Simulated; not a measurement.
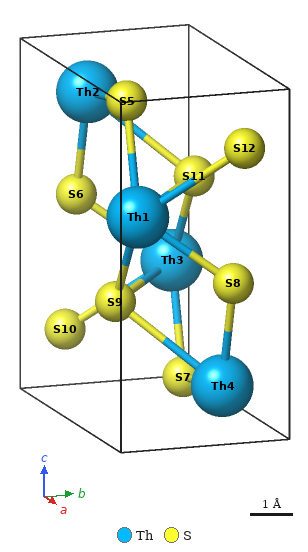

The starting point is crystalline ThS$_{2}$ (built on the cotunnite type). The picture is a ball-and-stick view of the cell of the calculation, seen slightly off an axis.

The calculation used DFT PBE, scalar-relativistic, plane waves, PAW. Set-up: plane-wave cutoff 420 eV; k-point mesh 4 × 6 × 4; occupations gaussian; smearing width 0.05 eV; no spin polarisation.

The variant: The cell is strained by +0.5 % along [0 2 −1], −0.5 % along [0 2 1], none along the third axis (volume −0.1 %), the atoms keeping their fractional coordinates. No relaxation follows.

Question: Predict the response.

Answer: The energy changes by less than 1 meV per atom. Pressure: −0.1 GPa before, 0.0 GPa after. The principal stresses (compression positive) are 0.5 GPa along [0 2 1], −0.5 GPa along [0 2 −1], none along the third axis. The largest forces, 0.068 eV/Å, act on Th1, Th2, Th3 and Th4; on Th2 it points along −b. The gap on the k-mesh goes from 1.05 to 1.03 eV. Near-neighbour distances before and after: S–Th 3.291 → 3.275 to 3.300 Å, S–Th 2.816 → 2.801 to 2.826 Å. The space group (tolerance 0.01 Å) goes from Pnma (No. 62) to P2_1/c (No. 14).

Wall-clock times with 12 atoms in the input: PBE single point, 9 s; PBE fixed-volume relaxation, 13 s. They ran on 8 threads (processor not recorded). This isn't a like-for-like benchmark. The program was a development build.
